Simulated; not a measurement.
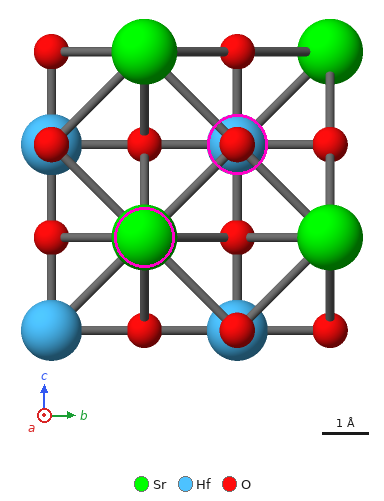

Perfect SrHfO₃. The picture is a ball-and-stick view of the atoms within 5.2 Å of one point, seen along the a axis.

These are results of DFT, PBEsol, PAW, plane waves, not measurements. Settings: plane-wave cutoff 420 eV; k-point mesh 1 × 1 × 1; mesh shifted by (0.25, 0.25, 0.25); no spin polarisation. Fermi-Dirac smearing of 0.01 eV. The axes drawn are those of the host's conventional cell.

A hafnium atom is replaced by strontium and a strontium atom is replaced by hafnium, the two sites 3.6 Å apart at the ringed places, in charge state 0. The supercell has 40 sites, and the atoms are relaxed at the host's cell.

**How do the neighbours respond?**

In the host the Hf atom has 6 O at 2.05 Å; the Sr atom ends with 6 O at 2.32 to 2.44 Å. In the host the Sr atom has 12 O at 2.90 Å; the Hf atom ends with 6 O at 2.08 to 2.19 Å. Of the host's atoms, an oxygen atom moves furthest from its site, by 0.85 Å. The Sr atom itself moves about 0.33 Å from where it was put, the exact value depending on how a shift of the host is counted. The Hf atom itself moves about 0.73 Å from where it was put, the exact value depending on how a shift of the host is counted.

The relaxed defect, seen from the same direction:

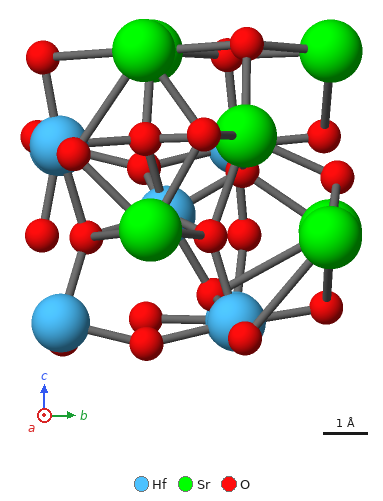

Limits of the set-up: the periodic images lie only 8.2 Å apart, so the values are limited by the cell's size.

The PBEsol relaxation behind this (40 atoms in its input) took 58 s (wall time) on 8 threads of Intel Xeon Platinum 8259CL. Launch command: `dft run in.yaml --threads 8 --pin off --max-ram 13300MiB --runs-dir r --events-out ev --progress --plain`. The machine was shared, and the program was a development build.
